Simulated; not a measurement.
**Mn: a changed input and its effect**

System: Mn (P6₃/mmc, 2 atoms in the cell).
Method of the first run: DFT, LDA, PAW with the program's default frozen-core files, scalar-relativistic, spin-polarised.

Its volume is 0.40 times that of the source entry. Text and figures count atoms from 1; the logs count them from 0 in places.

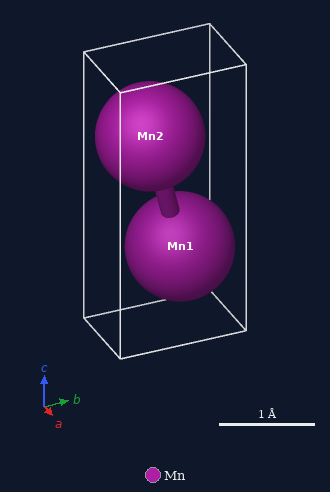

Fig. 1: The input geometry (ball-and-stick view of the cell of the calculation, seen slightly off an axis; atoms are numbered from 1 in the order of the input). An atom can appear more than once, as a periodic image. Near neighbours in the periodic cell (some may lie outside the picture): Mn has 12 Mn at 1.78 to 1.79 Å.

### Input file, the first run
```yaml
crystal:
  lattice:
    - [1.7918235942, 0.0, 0.0]
    - [-0.8959117971, 1.5517647517, 0.0]
    - [0.0, 0.0, 2.890295397]
  atoms:
    - { symbol: Mn, position: [0.3333333333, 0.6666666667, 0.25], spin: 3.0 }
    - { symbol: Mn, position: [0.6666666667, 0.3333333333, 0.75], spin: 3.0 }
magnetization:
  spin_polarized: true
kpoints:
  mp_grid: { grid: [20, 20, 11] }
scf:
  occupations: { method: fermi_dirac, width: 0.08 }
hamiltonian:
  xc: lda
  pseudopotentials: { kind: paw }
output:
  forces: true
  stress: true
relax:
  f_tol: 0.005
  max_steps: 30
  cell: { stress_tol: 0.75, fix: [volume] }
```

Command:
```bash
dft run input.yaml --threads 1 --pin off --max-ram 3072MiB --backend cpu --events-out ev --progress --plain --runs-dir out
```

Hardware: 1 thread of Arm Neoverse V1, 112 GiB of memory available, shared host.

### Output, shortened to warnings, some set-up lines, iterations and results (the first run)
```
WARN: the starting moments were not kept: the SCF closed with an absolute magnetisation of 8.3e-8 μB, where they sum to 6 μB in size (2 sites). That is at most 0.1 of that sum. Measured as dr2_m measures the in/out step, that magnetisation stands 9.2e-15 eV from none, at or under the dr2_threshold of 1.0e-7 eV: it is no larger than a step whose dr2_m would equal this threshold. The system may …
Basis set: ecut = 420 eV, 147 PW (Γ)
Symmetry: 24 space group operations
k-points: 264 of 4400
Initial density: superposition of atomic densities (chi_scale 0.1, normalization cell)
[...]
SCF iter   1: F=—  HF=-7556.831668 eV  |F-HF|=—  |Δ(HF+E_count)|=         —  Δρ=3.46e-1 (↑3.05e-1 ↓3.46e-1)  dr2=1.62e-1  dr2_m=7.65e0  M=2.406 μB ∫|m|=2.406 μB  β_m=0.30  …
SCF iter   2: F=—  HF=-7552.488077 eV  |F-HF|=—  |Δ(HF+E_count)|=         —  Δρ=5.10e-1 (↑3.66e-1 ↓5.10e-1)  dr2=1.23e0  dr2_m=1.37e1  M=0.244 μB ∫|m|=0.244 μB  β_m=1.00  …
SCF iter   3: F=—  HF=-7626.802994 eV  |F-HF|=—  |Δ(HF+E_count)|=    7.43e1  Δρ=2.05e-1 (↑2.05e-1 ↓1.72e-1)  dr2=4.54e0  dr2_m=3.49e-2  M=0.022 μB ∫|m|=0.022 μB  β_m=0.30  …
SCF iter   4: F=—  HF=-7637.956381 eV  |F-HF|=—  |Δ(HF+E_count)|=    1.12e1  Δρ=7.66e-2 (↑7.66e-2 ↓5.46e-2)  dr2=4.86e-1  dr2_m=1.79e-2  M=0.019 μB ∫|m|=0.019 μB  β_m=0.40  …
SCF iter   5: F=—  HF=-7646.866045 eV  |F-HF|=—  |Δ(HF+E_count)|=    8.91e0  Δρ=2.18e-2 (↑1.30e-2 ↓2.18e-2)  dr2=3.30e-2  dr2_m=4.58e-3  M=0.009 μB ∫|m|=0.009 μB  β_m=0.70  …
[... 22 lines ...]
relax step   3: F+E_penalty+E_count = -7649.58640905 eV  Δ(F+E_penalty+E_count) = -2.989e-4 eV  max|allowed force component| = 6.106e-16 eV/Å  Δτ_max = 0.0000 Å  P = …
SCF iter   1: F=—  HF=-7649.586406 eV  |F-HF|=—  |Δ(HF+E_count)|=         —  Δρ=8.77e-6 (↑8.77e-6 ↓8.71e-6)  dr2=2.28e-9  dr2_m=3.02e-12  M=0.000 μB ∫|m|=0.000 μB  β_m=0.30  …
SCF iter   2: F=-7649.586406 eV  HF=-7649.586406 eV  |F-HF|=1.13e-9  |Δ(HF+E_count)|=   1.51e-8  Δρ=6.16e-6 (↑6.16e-6 ↓6.14e-6)  dr2=1.13e-9  dr2_m=2.16e-12  M=0.000 μB …
SCF 4 converged in 2 iterations: F = -7649.586406 eV  dr2 = 1.13e-9
relax step   4: F+E_penalty+E_count = -7649.58640633 eV  Δ(F+E_penalty+E_count) = +2.723e-6 eV  max|allowed force component| = 5.181e-16 eV/Å  Δτ_max = 0.0000 Å  P = …
basis re-selected at this cell: Δ(F+E_penalty+E_count) = +2.723e-6 eV, ΔP = -0.005 GPa vs the last step (what re-selecting the basis moved, of the pressure what is left beyond the Pulay correction that the steps carried, after the strain that the cell walked since its last selection, with what the …
SCF converged after 2 iterations
Magnetization: 0.0000 μB (15.0000 up, 15.0000 down)
Absolute magnetization: 0.0000 μB (∫|ρ↑−ρ↓|, with the PAW one-centre terms)
Spin contamination: 0.0000 ħ² per cell (⟨S²⟩ above its minimum at these occupations)
Per-site moments (μB) at R_I (Å): [(1.919076610922709e-7, 0.7322689999351023), (1.9190766127717143e-7, 0.7322689999351023)]
Free energy (F): -7649.586406 eV
Harris-Foulkes:  -7649.586406 eV  (|F-HF|=1.13e-9)
Internal energy: -7649.568675 eV  (E = F + TS)
E sigma→0 (E₀):  -7649.577541 eV
Entropy (-TS):   -0.017731 eV (-8.866 meV/atom)
Fermi energy:    57.854666 eV
--- Per-component energies (eV) ---
  E_band       = 713.727332
  E_kinetic    = 723.132615
  E_local      = -966.403649  (includes V_loc(G=0)·N_el)
  E_nonlocal   = 574.091213
  E_hartree    = 686.446942
  E_xc         = -253.385419
  E_vxc        = -326.977437  (∫ρ·V_xc dr)
  E_paw        = -2528.572448  (= ΣΔE_a)
  E_vpaw       = -663.009352  (= ΣTr[D̂ρ^β])
  E_aug_tail   = -0.000022  (compensation charges beyond the density's cutoff)
  E_ewald      = -5885.645812
  E_core_change = 0.767906  (= ΣΔE_core)
  E_smearing   = -0.017731  (= −TS)
  E_closure    = 0.000000  (closes the sum)
  Σ components = -7649.586406   (vs F -7649.586406, Δ=0.00e0)
--- Forces (eV/Å), atoms counted from 1 ---
  atom   1  Mn    -0.00000000     0.00000000     0.00000000
  atom   2  Mn     0.00000000    -0.00000000    -0.00000000
  max |Σ_I F_I| component: 3.70e-17 eV/Å
--- Stress (GPa, compression-positive) ---
     1834.596909      -0.000000       0.000000
       -0.000000    1834.596909      -0.000000
        0.000000      -0.000000    1834.504123
  P = ⅓ Tr σ = 1834.5660 GPa (18345.660 kbar)
--- Relaxed structure (3 steps of the walk, 3 accepted, 1 SCFs on fresh bases) ---
  F+E_penalty+E_count = -7649.58640633 eV   max|allowed force component| = 5.181e-16 eV/Å   (the final SCF, on the basis selected at the relaxed cell)
  cell:  # Å, volume = 8.0364 Å³
    - [1.793948048901945, -1.837708702334998e-33, -1.751566106913045e-33]
[...]
```

The input of the second run differs as follows (lines with − go, lines with + come):
```diff
+  eigensolver: { kind: davidson }
+  hubbard: { sites: [{ species: Mn, l: d, u_eff: 1.0 }], double_counting: fll }
+basis:
+  precision: f64
```

How does the second run compare with the first run?

The total energies belong to different models, so their difference says nothing on which is more stable or more accurate. The pressure goes from 1834.57 to 1828.84 GPa. On the same kind of shared host the second run took about 4.9 times as long.

### Output, shortened to warnings, some set-up lines, iterations and results (the second run)
```
WARN: the starting moments were not kept: the SCF closed with an absolute magnetisation of 2.4e-7 μB, where they sum to 6 μB in size (2 sites). That is at most 0.1 of that sum. Measured as dr2_m measures the in/out step, that magnetisation stands 5.3e-14 eV from none, at or under the dr2_threshold of 1.0e-7 eV: it is no larger than a step whose dr2_m would equal this threshold. The system may …
Basis set: ecut = 420 eV, 147 PW (Γ)
Symmetry: 24 space group operations
k-points: 264 of 4400
Initial density: superposition of atomic densities (chi_scale 0.1, normalization cell)
[...]
SCF iter   1: F=—  HF=-7643.323579 eV  |F-HF|=—  |Δ(HF+E_count)|=         —  Δρ=4.05e-1 (↑3.64e-1 ↓4.05e-1)  dr2=1.19e-1  dr2_m=1.08e1  M=1.629 μB ∫|m|=1.629 μB  β_m=0.30  …
SCF iter   2: F=—  HF=-7644.638060 eV  |F-HF|=—  |Δ(HF+E_count)|=    1.31e0  Δρ=3.22e-1 (↑2.92e-1 ↓3.22e-1)  dr2=6.18e-2  dr2_m=6.91e0  M=1.250 μB ∫|m|=1.250 μB  β_m=0.30  …
SCF iter   3: F=—  HF=-7646.010086 eV  |F-HF|=—  |Δ(HF+E_count)|=    1.37e0  Δρ=2.57e-1 (↑2.41e-1 ↓2.57e-1)  dr2=1.93e-2  dr2_m=4.55e0  M=0.914 μB ∫|m|=0.914 μB  β_m=0.30  …
SCF iter   4: F=—  HF=-7646.657362 eV  |F-HF|=—  |Δ(HF+E_count)|=   6.47e-1  Δρ=2.03e-1 (↑1.90e-1 ↓2.03e-1)  dr2=1.57e-2  dr2_m=2.85e0  M=0.695 μB ∫|m|=0.695 μB  β_m=0.30  …
SCF iter   5: F=—  HF=-7646.863982 eV  |F-HF|=—  |Δ(HF+E_count)|=   2.07e-1  Δρ=1.58e-1 (↑1.52e-1 ↓1.58e-1)  dr2=3.15e-3  dr2_m=1.76e0  M=0.529 μB ∫|m|=0.529 μB  β_m=0.30  …
[... 48 lines ...]
SCF 1 converged in 16 iterations: F = -7647.371700 eV  dr2 = 6.03e-12
SCF iter   1: F=—  HF=-7646.609407 eV  |F-HF|=—  |Δ(HF+E_count)|=         —  Δρ=1.55e-1 (↑1.20e-1 ↓1.55e-1)  dr2=9.50e-2  dr2_m=1.31e0  M=0.486 μB ∫|m|=0.486 μB  β_m=0.30  …
SCF iter   2: F=—  HF=-7646.643556 eV  |F-HF|=—  |Δ(HF+E_count)|=   3.41e-2  Δρ=1.23e-1 (↑9.47e-2 ↓1.23e-1)  dr2=5.78e-2  dr2_m=8.37e-1  M=0.357 μB ∫|m|=0.357 μB  β_m=0.65  …
SCF iter   3: F=—  HF=-7647.383695 eV  |F-HF|=—  |Δ(HF+E_count)|=   7.40e-1  Δρ=3.11e-2 (↑1.03e-2 ↓3.11e-2)  dr2=4.33e-2  dr2_m=1.60e-2  M=0.045 μB ∫|m|=0.045 μB  β_m=0.74  …
SCF iter   4: F=—  HF=-7647.375873 eV  |F-HF|=—  |Δ(HF+E_count)|=   7.82e-3  Δρ=1.05e-2 (↑1.05e-2 ↓7.68e-3)  dr2=1.11e-2  dr2_m=1.63e-4  M=0.003 μB ∫|m|=0.004 μB  β_m=0.64  …
SCF converged after 2 iterations
Magnetization: 0.0000 μB (15.0000 up, 15.0000 down)
Absolute magnetization: 0.0000 μB (∫|ρ↑−ρ↓|, with the PAW one-centre terms)
Spin contamination: 0.0000 ħ² per cell (⟨S²⟩ above its minimum at these occupations)
Per-site moments (μB) at R_I (Å): [(3.482175954290959e-7, 0.7322381845356059), (3.482175952669142e-7, 0.7322381845356059)]
Free energy (F): -7647.371700 eV
Harris-Foulkes:  -7647.371700 eV  (|F-HF|=1.20e-9)
Internal energy: -7647.353976 eV  (E = F + TS)
E sigma→0 (E₀):  -7647.362838 eV
Entropy (-TS):   -0.017725 eV (-8.862 meV/atom)
Fermi energy:    57.713740 eV
--- Per-component energies (eV) ---
  E_band       = 711.810494
  E_kinetic    = 723.178191
  E_local      = -967.216796  (includes V_loc(G=0)·N_el)
  E_nonlocal   = 574.542413
  E_hartree    = 687.081355
  E_xc         = -253.281319
  E_vxc        = -326.841056  (∫ρ·V_xc dr)
  E_hubbard    = 2.213887  (on-site DFT+U / exact-exchange correction)
  E_vhub       = -2.263584  (the Hubbard potential's part of the band-sum identity)
  E_paw        = -2528.997419  (= ΣΔE_a)
  E_vpaw       = -663.751505  (= ΣTr[D̂ρ^β])
  E_aug_tail   = -0.000022  (compensation charges beyond the density's cutoff)
  E_ewald      = -5885.642173
  E_core_change = 0.767906  (= ΣΔE_core)
  E_smearing   = -0.017725  (= −TS)
  E_closure    = 0.000000  (closes the sum)
  Σ components = -7647.371700   (vs F -7647.371700, Δ=0.00e0)
--- Forces (eV/Å), atoms counted from 1 ---
  atom   1  Mn    -0.00000000    -0.00000000    -0.00000000
  atom   2  Mn     0.00000000     0.00000000     0.00000000
  max |Σ_I F_I| component: 3.70e-17 eV/Å
--- Stress (GPa, compression-positive) ---
     1828.869319       0.000000      -0.000000
        0.000000    1828.869319       0.000000
       -0.000000       0.000000    1828.768203
  P = ⅓ Tr σ = 1828.8356 GPa (18288.356 kbar)
--- Relaxed structure (3 steps of the walk, 3 accepted, 1 SCFs on fresh bases) ---
  F+E_penalty+E_count = -7647.37170049 eV   max|allowed force component| = 3.331e-16 eV/Å   (the final SCF, on the basis selected at the relaxed cell)
  cell:  # Å, volume = 8.0364 Å³
    - [1.7940251900838062, 0.0, -7.752833587975772e-34]
    - [-0.8970125950419031, 1.5536713896417824, -3.523661210730362e-20]
    - [-1.2505683765636396e-33, -6.563122256049393e-20, 2.8832059112945094]
  atoms:
    - { symbol: Mn, position: [0.3333333333333333, 0.6666666666666666, 0.25000000000000006] }
    - { symbol: Mn, position: [0.6666666666666666, 0.3333333333333333, 0.7500000000000002] }
```

### The two runs side by side

```tsv
quantity	the first run	the second run
outcome	converged	converged
free energy per atom (eV)	−3824.7932	−3823.6859
energy per atom, smearing taken to zero (eV)	−3824.7888	−3823.6814
net moment of the cell (μB)	0.00	0.00
absolute moment of the cell (μB)	0.00	0.00
pressure (GPa)	1834.57	1828.84
largest force (eV/Å)	0.000	0.000
SCF iterations	24	–
irreducible k-points	264	264
wall time (shared host)	45 s	3.7 min
```

For both runs: Warnings: starting moments were lost or changed. For the first run: The cell is under a pressure of 1835 GPa at this level, so it is not at its volume of zero pressure. For the second run: The cell is under a pressure of 1829 GPa at this level, so it is not at its volume of zero pressure.
